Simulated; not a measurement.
System: InGaN₂ (ordered alloy on zincblende lattice), space group P-4m2, 4 atoms in the cell, relaxed with r2SCAN.

```xyz
4
Lattice="3.3400 0.0000 0.0000 0.0000 3.3400 0.0000 0.0000 0.0000 4.7918" Properties=species:S:1:pos:R:3 pbc="T T T"
Ga    0.0000    0.0000    0.0000
N     0.0000    1.6700    1.0536
In    1.6700    1.6700    2.3959
N     1.6700    0.0000    3.7382
```

Computed with an electronic-structure code: PBE, built-in PAW set, no spin polarisation, no spin-orbit coupling, 8×8×6 k mesh, 420 eV cutoff.

What will the band structure look like? The path is Γ–X–M–Γ–Z–R–A–Z|X–R|M–A.

A semiconductor. The gap along this path is 0.32 eV and direct: both edges lie at Γ. Two bands meet at the valence-band top at Γ: it is doubly degenerate (spin aside). The direct gaps are 3.82 eV at R, 0.32 eV at Γ and 4.33 eV at Z.

LDA, GGA and most meta-GGA functionals understate gaps. The cell is at 5 GPa in this functional. The cell was built by a generator and needn't be a form met in nature.

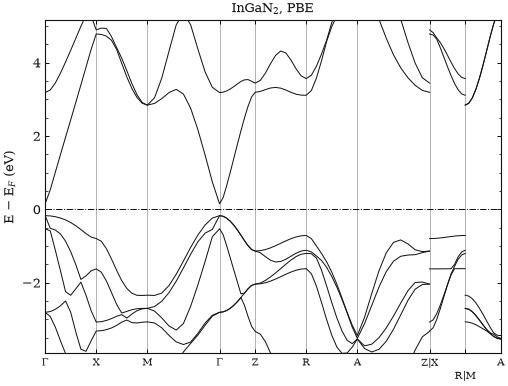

Band structure. Energies are counted from the Fermi level.

The PBE band structure behind this (4 atoms in its input) took 5.8 s of wall time on 2 threads (processor not recorded). Launch command: `dft run input.yaml --threads 2 --pin off --max-ram 2211MiB --backend cpu --events-out ev --progress --plain --runs-dir out`. The program was a development build.
